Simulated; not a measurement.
**TaN/BP/HfB2: conductance for both polarities**

Both polarities of the barrier in TaN/BP/HfB2, relaxed and compared. The lower electrode is TaN rock salt(111), the upper one HfB2 AlB2(0001); the barrier is BP zinc blende(111) (whole bilayers). In the first transport cell, after relaxation, the nearest pair of electrode and barrier is Ta–P at 2.54 Å, along the normal, at the lower face and Hf–B at 2.43 Å, along the normal, at the upper one. All share a net of side 3.171 Å, which strains the lower electrode by +1.5 %, the upper one by +0.7 % and the barrier by -1.4 %, against typed lattice constants near PBE's. The first steps treat the bulk electrodes alone.

Program: an electronic-structure code. Level of theory: PBE DFT, plane waves, PAW files, in the first sound run; inputs show where later runs differ. Results are calculated unless marked as measured.

### Step 1. The structure

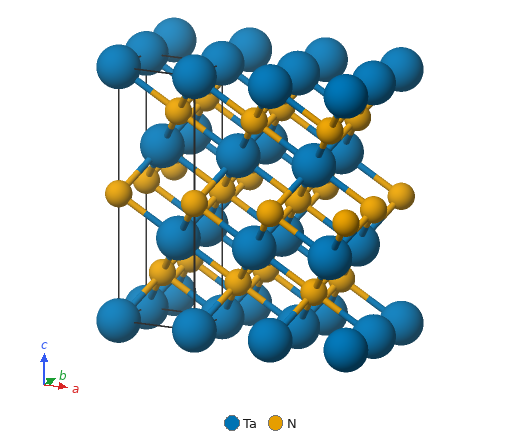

Start, viewed slightly off an axis; tantalum blue, nitrogen orange. 3×2×1 cells are drawn. Bonds to atoms that aren't drawn are left out. Some periodic images of atoms are drawn too.

### Step 2. Layer spacing of the electrode, 6 atoms, electrode TaN rock salt(111)

The electrode is held to the junction's net and relaxed along the normal; its spacing is used for the ideal lead layers.

Contents of input.yaml:

```yaml
crystal:
  lattice:
    - [3.171, 0.0, 0.0]
    - [-1.5855, 2.7461665554, 0.0]
    - [0.0, 0.0, 7.577497386]
  atoms:
    - { symbol: Ta, position: [0.0, 0.0, 0.0] }
    - { symbol: "N", position: [0.3333333333, 0.6666666667, 0.1666666667] }
    - { symbol: Ta, position: [0.6666666667, 0.3333333333, 0.3333333333] }
    - { symbol: "N", position: [0.0, 0.0, 0.5] }
    - { symbol: Ta, position: [0.3333333333, 0.6666666667, 0.6666666667] }
    - { symbol: "N", position: [0.6666666667, 0.3333333333, 0.8333333333] }
kpoints:
  mp_grid: { grid: [12, 12, 4] }
scf:
  occupations: { method: fermi_dirac, width: 0.1 }
  max_iter: 150
hamiltonian:
  xc: pbe
relax:
  f_tol: 0.01
  max_steps: 40
  cell: { fix: [a, b, angles] }
```

Started as:

```console
> dft run input.yaml --threads 4 --pin off --max-ram 12288MiB --backend cpu --events-out ev --progress --plain --runs-dir out
```

Numbers of over 12 decimals in the logs are rounded to 6 here.

The log of the run:

```text
Engine: dft, aarch64-unknown-linux-gnu
Pseudopotentials: kind: paw
Pseudopotential: Ta, paw, valence charge 13, recommended cutoff 420 eV (normal), Ta.paw
Pseudopotential: N, paw, valence charge 5, recommended cutoff 420 eV (normal), N.paw
Functional definition: PBE
  parameter kappa = 0.804
  parameter beta = 0.066725
  exchange = pbe_x(kappa = kappa, mu = beta*pi^2/3)
  correlation = pbe_c(beta = beta)
Crystal: 6 atoms, lattice volume = 65.986 Å³
Basis set: ecut = 420 eV, 1273 PW (Γ), exchange–correlation on 48×48×108 points (8 copies of the dense FFT grid, shifted against one another)
Bands: 33, of which v1, the nominal top of the filled ones, is band 27 counted from 1 (26 counted from 0)
Symmetry: 36 space group operations
Space group: R-3m (ITA 166), of the structure as read, at distance tolerance 4.0e-5 Å
k-points: 69 of 576
Non-local potential: Ta, projectors of the file, l = 0: 3, l = 1: 2, l = 2: 2, l = 3: 1
Non-local potential: N, projectors of the file, l = 0: 2, l = 1: 2, l = 2: 1
PAW form: soft (Blöchl's): semilocal exchange-correlation on the pseudo side does not see the compensation charge
PAW one-centre angular grid: Ta, 590 points (default); XC on 64 Gauss nodes
PAW one-centre angular grid: N, 110 points (default); XC on 64 Gauss nodes
Initial density: superposition of atomic densities (neutral atoms: chi_scale 0, normalization atom), corrected by the library's trained network
Initial wavefunctions: pseudopotential atomic-orbital guess
Functional: x = pbe(κ = 0.804, μ = 0.219515), c = pbe(β = 0.066725)
SCF iter   1: F=—  HF=-30953.762188 eV  |F-HF|=—  |Δ(HF+E_count)|=         —  Δρ=1.82e-3  dr2=7.19e-4  ethr=1.77e-3  ⟨swp⟩=5.4  Hψ=20030  notcnv=0  defer=17
automatic band count: the SCF goes on with 39 bands, as 33 were too few: the levels above may hold too much charge
preconditioner: auto → Kerker (q_TF=auto, 2.639 Å⁻¹)  [metal: Δε(μ)=0.020 eV  Ē_g=10.692 eV  σ=0.100 eV  W_gap=0.05  n_scr=24 (ndim 8)  ℏωp=25.0 eV  f_vac=0.000  D(μ)=2.45/eV (n_scr^D=24)]
SCF iter   2: F=—  HF=-30953.762243 eV  |F-HF|=—  |Δ(HF+E_count)|=   5.46e-5  Δρ=1.08e-3  dr2=2.79e-4  ethr=1.33e-6  ⟨swp⟩=2.0  Hψ=5122  notcnv=0  defer=15
SCF iter   3: F=—  HF=-30953.762597 eV  |F-HF|=—  |Δ(HF+E_count)|=   3.54e-4  Δρ=1.67e-4  dr2=1.51e-5  ethr=5.16e-7  ⟨swp⟩=2.0  Hψ=3458  notcnv=0  defer=15
SCF iter   4: F=—  HF=-30953.762631 eV  |F-HF|=—  |Δ(HF+E_count)|=   3.47e-5  Δρ=7.42e-5  dr2=2.20e-6  ethr=2.80e-8  ⟨swp⟩=2.6  Hψ=3685  notcnv=0  defer=15
iter 5 did not close the SCF: its close was put off for the readings that it lacked (scf_convergence_deferred on its scf_iter line)
SCF iter   5: F=-30953.762632 eV  HF=-30953.762632 eV  |F-HF|=1.25e-8  |Δ(HF+E_count)|=   5.99e-7  Δρ=9.23e-6  dr2=2.91e-8  ethr=4.07e-9  ⟨swp⟩=3.0  Hψ=4957  notcnv=0  defer=15
SCF iter   6: F=-30953.762632 eV  HF=-30953.762632 eV  |F-HF|=2.84e-10  |Δ(HF+E_count)|=   1.61e-8  Δρ=1.19e-6  dr2=4.59e-10  ethr=5.39e-11  ⟨swp⟩=2.1  Hψ=8070  notcnv=0
SCF 1 converged in 6 iterations: F = -30953.762632 eV  dr2 = 4.59e-10
  greatest PAW one-centre occupation: 0.999 electrons in one spin orbital (limit 2), on the Ta atom at site 4 (counted from 0), in its partial waves of l = 0
relax step   1: F+E_penalty+E_count = -30953.76263196 eV  Δ(F+E_penalty+E_count) = +0.000e0 eV  max|allowed force component| = 6.115e-27 eV/Å  Δτ_max = 0.0000 Å  P = -6.403 GPa  Ω = 65.986 Å³  fix = [a, b, alpha, beta, gamma]  reactions: a -7.406, b -7.406 GPa  (6 SCF iters, dr2 threshold 1.00e-7 eV, accepted)
Crystal: 6 atoms, lattice volume = 64.934 Å³
Bands: 39, of which v1, the nominal top of the filled ones, is band 27 counted from 1 (26 counted from 0)
Initial density: handed on by an earlier stage of this run
Initial wavefunctions: those handed on with the density
iter 1 solved again at ethr=1.11e-5 eV; its pass at ethr=3.10e-3 eV (dr2=5.99e-3 eV) is discarded
SCF iter   1: F=—  HF=-30953.773533 eV  |F-HF|=—  |Δ(HF+E_count)|=         —  Δρ=3.24e-3  dr2=6.68e-3  ethr=1.11e-5  ⟨swp⟩=1.6  Hψ=12280  notcnv=0
preconditioner: auto → Kerker (q_TF=auto, 2.646 Å⁻¹)  [metal: Δε(μ)=0.019 eV  Ē_g=10.850 eV  σ=0.100 eV  W_gap=0.05  n_scr=24 (ndim 8)  ℏωp=25.2 eV  f_vac=0.000  D(μ)=2.45/eV (n_scr^D=24)]
SCF iter   2: F=—  HF=-30953.772195 eV  |F-HF|=—  |Δ(HF+E_count)|=   1.34e-3  Δρ=1.59e-3  dr2=1.76e-3  ethr=1.11e-5  ⟨swp⟩=1.7  Hψ=2920  notcnv=0
SCF iter   3: F=—  HF=-30953.771660 eV  |F-HF|=—  |Δ(HF+E_count)|=   5.35e-4  Δρ=2.83e-4  dr2=6.02e-5  ethr=3.26e-6  ⟨swp⟩=2.3  Hψ=3470  notcnv=0
SCF iter   4: F=—  HF=-30953.771689 eV  |F-HF|=—  |Δ(HF+E_count)|=   2.95e-5  Δρ=6.14e-5  dr2=1.46e-6  ethr=1.12e-7  ⟨swp⟩=2.5  Hψ=4158  notcnv=0
iter 5 did not close the SCF: its close was put off for the readings that it lacked (scf_convergence_deferred on its scf_iter line)
SCF iter   5: F=-30953.771689 eV  HF=-30953.771689 eV  |F-HF|=1.77e-9  |Δ(HF+E_count)|=   4.32e-8  Δρ=7.64e-6  dr2=2.09e-8  ethr=2.70e-9  ⟨swp⟩=2.3  Hψ=3729  notcnv=0
SCF iter   6: F=-30953.771689 eV  HF=-30953.771689 eV  |F-HF|=3.06e-10  |Δ(HF+E_count)|=   4.35e-9  Δρ=1.02e-6  dr2=6.66e-10  ethr=3.87e-11  ⟨swp⟩=1.6  Hψ=7409  notcnv=0
SCF 2 converged in 6 iterations: F = -30953.771689 eV  dr2 = 6.66e-10
relax step   2: F+E_penalty+E_count = -30953.77168919 eV  Δ(F+E_penalty+E_count) = -9.057e-3 eV  max|allowed force component| = 9.843e-27 eV/Å  Δτ_max = 0.0000 Å  P = -1.269 GPa  Ω = 64.934 Å³  energy of the carried Pulay correction = +3.189e-3 eV  fix = [a, b, alpha, beta, gamma]  reactions: a -3.264, b -3.264 GPa  (6 SCF iters, dr2 threshold 6.00e-7 eV, accepted)
Crystal: 6 atoms, lattice volume = 65.336 Å³
iter 1 solved again at ethr=1.85e-6 eV; its pass at ethr=3.10e-3 eV (dr2=1.00e-3 eV) is discarded
SCF iter   1: F=—  HF=-30953.773998 eV  |F-HF|=—  |Δ(HF+E_count)|=         —  Δρ=1.26e-3  dr2=1.03e-3  ethr=1.85e-6  ⟨swp⟩=2.4  Hψ=11406  notcnv=0
preconditioner: auto → Kerker (q_TF=auto, 2.643 Å⁻¹)  [metal: Δε(μ)=0.010 eV  Ē_g=10.780 eV  σ=0.100 eV  W_gap=0.02  n_scr=24 (ndim 8)  ℏωp=25.2 eV  f_vac=0.000  D(μ)=2.45/eV (n_scr^D=24)]
SCF iter   2: F=—  HF=-30953.773795 eV  |F-HF|=—  |Δ(HF+E_count)|=   2.03e-4  Δρ=6.04e-4  dr2=2.59e-4  ethr=1.85e-6  ⟨swp⟩=1.8  Hψ=2904  notcnv=0
SCF iter   3: F=—  HF=-30953.773762 eV  |F-HF|=—  |Δ(HF+E_count)|=   3.38e-5  Δρ=1.21e-4  dr2=1.19e-5  ethr=4.80e-7  ⟨swp⟩=2.3  Hψ=3263  notcnv=0
iter 4 did not close the SCF: its close was put off for the readings that it lacked (scf_convergence_deferred on its scf_iter line)
SCF iter   4: F=-30953.773758 eV  HF=-30953.773758 eV  |F-HF|=1.34e-7  |Δ(HF+E_count)|=   3.49e-6  Δρ=2.87e-5  dr2=3.40e-7  ethr=2.20e-8  ⟨swp⟩=2.3  Hψ=3556  notcnv=0
iter 5 did not close the SCF: its close was put off for the readings that it lacked (scf_convergence_deferred on its scf_iter line)
SCF iter   5: F=-30953.773758 eV  HF=-30953.773758 eV  |F-HF|=3.20e-10  |Δ(HF+E_count)|=   1.78e-8  Δρ=3.63e-6  dr2=5.60e-9  ethr=6.29e-10  ⟨swp⟩=2.2  Hψ=3721  notcnv=0
SCF iter   6: F=-30953.773758 eV  HF=-30953.773758 eV  |F-HF|=3.27e-11  |Δ(HF+E_count)|=  8.73e-10  Δρ=4.04e-7  dr2=7.46e-11  ethr=1.04e-11  ⟨swp⟩=1.2  Hψ=6948  notcnv=0
SCF 3 converged in 6 iterations: F = -30953.773758 eV  dr2 = 7.46e-11
relax step   3: F+E_penalty+E_count = -30953.77375814 eV  Δ(F+E_penalty+E_count) = -2.069e-3 eV  max|allowed force component| = 2.831e-26 eV/Å  Δτ_max = 0.0000 Å  P = -3.288 GPa  Ω = 65.336 Å³  energy of the carried Pulay correction = +1.964e-3 eV  fix = [a, b, alpha, beta, gamma]  reactions: a -4.892, b -4.892 GPa  (6 SCF iters, dr2 threshold 6.00e-7 eV, accepted)
[...]
relax step   4: F+E_penalty+E_count = -30953.77379601 eV  Δ(F+E_penalty+E_count) = -3.788e-5 eV  max|allowed force component| = 1.222e-26 eV/Å  Δτ_max = 0.0000 Å  P = -3.232 GPa  Ω = 65.325 Å³  energy of the carried Pulay correction = +1.998e-3 eV  fix = [a, b, alpha, beta, gamma]  reactions: a -4.847, b -4.847 GPa  (6 SCF iters, dr2 threshold 1.61e-8 eV, accepted)
[...]
relax step   5: F+E_penalty+E_count = -30953.77192472 eV  Δ(F+E_penalty+E_count) = +1.871e-3 eV  max|allowed force component| = 1.285e-28 eV/Å  Δτ_max = 0.0000 Å  P = -3.277 GPa  Ω = 65.325 Å³  fix = [a, b, alpha, beta, gamma]  reactions: a -4.873, b -4.873 GPa  stress off target by 8.36e-2 GPa on what of the cell is left free  SCF on the basis re-selected at this cell (its energy is not comparable with the rows above)  (8 SCF iters)
[...]
relax step   6: F+E_penalty+E_count = -30953.77196512 eV  Δ(F+E_penalty+E_count) = -4.040e-5 eV  max|allowed force component| = 7.763e-27 eV/Å  Δτ_max = 0.0000 Å  P = -3.217 GPa  Ω = 65.313 Å³  energy of the carried Pulay correction = +3.722e-5 eV  fix = [a, b, alpha, beta, gamma]  reactions: a -4.825, b -4.825 GPa  (6 SCF iters, dr2 threshold 1.75e-8 eV, accepted)
iter 1 solved again at ethr=4.39e-8 eV; its pass at ethr=3.10e-3 eV (dr2=2.37e-5 eV) is discarded
SCF iter   1: F=—  HF=-30953.771891 eV  |F-HF|=—  |Δ(HF+E_count)|=         —  Δρ=9.56e-7  dr2=1.05e-10  ethr=4.39e-8  ⟨swp⟩=3.3  Hψ=17631  notcnv=0
eigensolver tolerance schedule: the retry pair's looser diagonalisation over-reported the residual by 225133.91 of it (diagonalisation noise at an unbounded share of the residual, at the tolerance the schedule requests for it); recorded, not acted on — ethr = c·dr2/N_el stays at c = 1.0e-1
SCF iter   2: F=—  HF=-30953.771941 eV  |F-HF|=—  |Δ(HF+E_count)|=   4.95e-5  Δρ=6.31e-7  dr2=3.86e-11  ethr=1.00e-12  ⟨swp⟩=3.6  Hψ=6622  notcnv=0
iter 3 did not close the SCF: its close was put off for the readings that it lacked (scf_convergence_deferred on its scf_iter line)
SCF iter   3: F=-30953.771941 eV  HF=-30953.771941 eV  |F-HF|=3.64e-11  |Δ(HF+E_count)|=  4.37e-11  Δρ=3.31e-7  dr2=9.52e-12  ethr=1.00e-12  ⟨swp⟩=1.0  Hψ=2691  notcnv=0
iter 4 did not close the SCF: its close was put off for the readings that it lacked (scf_convergence_deferred on its scf_iter line)
SCF iter   4: F=-30953.771941 eV  HF=-30953.771941 eV  |F-HF|=0.00e0  |Δ(HF+E_count)|=  1.46e-11  Δρ=4.93e-8  dr2=2.73e-13  ethr=1.00e-12  ⟨swp⟩=1.0  Hψ=2691  notcnv=0
iter 5 did not close the SCF: its close was put off for the readings that it lacked (scf_convergence_deferred on its scf_iter line)
SCF iter   5: F=-30953.771941 eV  HF=-30953.771941 eV  |F-HF|=1.46e-11  |Δ(HF+E_count)|=  7.28e-12  Δρ=1.29e-8  dr2=2.93e-14  ethr=1.00e-12  ⟨swp⟩=1.0  Hψ=2691  notcnv=0
iter 6 did not close the SCF: its close was put off for the readings that it lacked (scf_convergence_deferred on its scf_iter line)
SCF iter   6: F=-30953.771941 eV  HF=-30953.771941 eV  |F-HF|=7.28e-12  |Δ(HF+E_count)|=  7.28e-12  Δρ=5.80e-9  dr2=5.15e-15  ethr=1.00e-12  ⟨swp⟩=1.0  Hψ=2691  notcnv=0
SCF iter   7: F=-30953.771941 eV  HF=-30953.771941 eV  |F-HF|=7.28e-12  |Δ(HF+E_count)|=    0.00e0  Δρ=2.27e-9  dr2=8.46e-16  ethr=1.00e-12  ⟨swp⟩=1.0  Hψ=5658  notcnv=0
SCF 7 converged in 7 iterations: F = -30953.771941 eV  dr2 = 8.46e-16
relax step   7: F+E_penalty+E_count = -30953.77194060 eV  Δ(F+E_penalty+E_count) = +2.453e-5 eV  max|allowed force component| = 3.785e-28 eV/Å  Δτ_max = 0.0000 Å  P = -3.217 GPa  Ω = 65.313 Å³  fix = [a, b, alpha, beta, gamma]  reactions: a -4.825, b -4.825 GPa  stress off target by 1.26e-3 GPa on what of the cell is left free  SCF on the basis re-selected at this cell (its energy is not comparable with the rows above)  (7 SCF iters)
basis re-selected at this cell: Δ(F+E_penalty+E_count) = +2.453e-5 eV, ΔP = -0.000 GPa vs the last step (what re-selecting the basis moved, of the pressure what is left beyond the Pulay correction that the steps carried, after the strain that the cell walked since its last selection, with what the two solves' SCF thresholds leave and, on support functions, any second-order correction that the steps lacked; it is no m [...]
SCF converged after 7 iterations
Free energy (F): -30953.771941 eV
Harris-Foulkes:  -30953.771941 eV  (|F-HF|=7.28e-12)
Internal energy: -30953.690749 eV  (E = F + TS)
E sigma→0 (E₀):  -30953.731345 eV
Entropy (-TS):   -0.081192 eV (-13.532 meV/atom)
Fermi energy:    21.153463 eV
--- Per-component energies (eV) ---
  E_band       = -159.139167
  E_kinetic    = 1498.912433
  E_local      = -1797.255476  (includes V_loc(G=0)·N_el)
  E_nonlocal   = 179.036175
  E_hartree    = 601.910573
  E_xc         = -839.174488
  E_vxc        = -846.340556  (∫ρ·V_xc dr)
  E_paw        = -25572.307512  (= ΣΔE_a)
  E_vpaw       = -397.313497  (= ΣTr[D̂ρ^β])
  E_aug_tail   = 0.000607  (compensation charges beyond the density's cutoff)
  E_ewald      = -5024.813061
  E_smearing   = -0.081192  (= −TS)
  E_closure    = 0.000000  (closes the sum)
  Σ components = -30953.771941   (vs F -30953.771941, Δ=0.00e0)
--- Forces (eV/Å), atoms counted from 1 ---
  atom   1  Ta     0.00000000     0.00000000     0.00000000
  atom   2  N      0.00000000     0.00000000     0.00000000
  atom   3  Ta    -0.00000000    -0.00000000     0.00000000
  atom   4  N      0.00000000     0.00000000     0.00000000
  atom   5  Ta    -0.00000000     0.00000000     0.00000000
  atom   6  N      0.00000000     0.00000000     0.00000000
  max |Σ_I F_I| component: 2.55e-28 eV/Å
--- Stress (GPa, compression-positive) ---
       -4.824997       0.000000      -0.000000
        0.000000      -4.824997      -0.000000
       -0.000000      -0.000000      -0.001261
  P = ⅓ Tr σ = -3.2171 GPa (-32.171 kbar)
--- Relaxed structure (5 steps of the walk, 5 accepted, 2 SCFs on fresh bases) ---
  F+E_penalty+E_count = -30953.77194060 eV   max|allowed force component| = 3.785e-28 eV/Å   (the final SCF, on the basis selected at the relaxed cell)
  cell:  # Å, volume = 65.3127 Å³
    - [3.171000, 0, 0]
    - [-1.585500, 2.746167, 0]
    - [0, 0, 7.500228]
  atoms:
    - { symbol: Ta, position: [0, 0, 0] }
    - { symbol: N, position: [0.333333, 0.666667, 0.166667] }
    - { symbol: Ta, position: [0.666667, 0.333333, 0.333333] }
    - { symbol: N, position: [0, 0, 0.500000] }
    - { symbol: Ta, position: [0.333333, 0.666667, 0.666667] }
    - { symbol: N, position: [0.666667, 0.333333, 0.833333] }
```

It took 16 s on 4 threads of Arm Neoverse V1, shared host; peak memory 0.47 GiB.

The steps of the relaxation:

```
step  energy less that of the first step (eV)  largest force component (eV/Å)  pressure (GPa)  volume (Å³)
   1                                   0.0000                          0.0000           -6.40        65.99
   2                                  -0.0091                          0.0000           -1.27        64.93
   3                                  -0.0111                          0.0000           -3.29        65.34
   4                                  -0.0112                          0.0000           -3.23        65.32
  5*                                  -0.0093                          0.0000           -3.28        65.32
   6                                  -0.0093                          0.0000           -3.22        65.31
  7*                                  -0.0093                          0.0000           -3.22        65.31
```

Relaxation steps marked * repeat the geometry before them on a plane-wave basis chosen anew for their cell, so energy and pressure can jump there.

The run keeps the 36 symmetry operations that it works with, so distortions that break them were not tested.

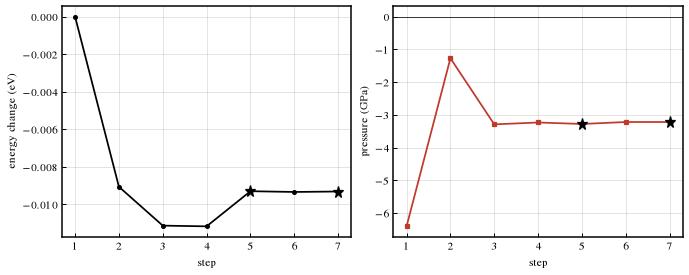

Energy and pressure along the relaxation. Stars mark steps on a basis chosen anew.

```
conventional cell, symmetrised  before  after  change
                         a (Å)   3.171  3.171  -0.0 %
                         b (Å)   3.171  3.171  -0.0 %
                         c (Å)   7.577  7.500  -1.0 %
              volume (Å³/atom)   11.00  10.89  -1.0 %
```

Final coordinates:

```xyz
6
Lattice="3.1710 0.0000 0.0000 -1.5855 2.7462 0.0000 0.0000 0.0000 7.5002" Properties=species:S:1:pos:R:3 pbc="T T T"
Ta    0.0000    0.0000    0.0000
N     0.0000    1.8308    1.2500
Ta    1.5855    0.9154    2.5001
N     0.0000    0.0000    3.7501
Ta    0.0000    1.8308    5.0002
N     1.5855    0.9154    6.2502
```

This step gave:

```
free energy  : -30953.7719 eV
Fermi energy : 21.15 eV
pressure     : -3.217 GPa
```

The cell shrank by 1.0 % in volume.

(Part 1 of 6 ends here.)

[Logs are printed without paths, hosts, clocks, repeated set-up lines and the standing remarks that a program may print on its own settings, such as how far it seeks lower states.]

[Hosts, paths, dates, database ids (printed as entryN), source tags and the programs' standing remarks are cut or masked in the printed files.]
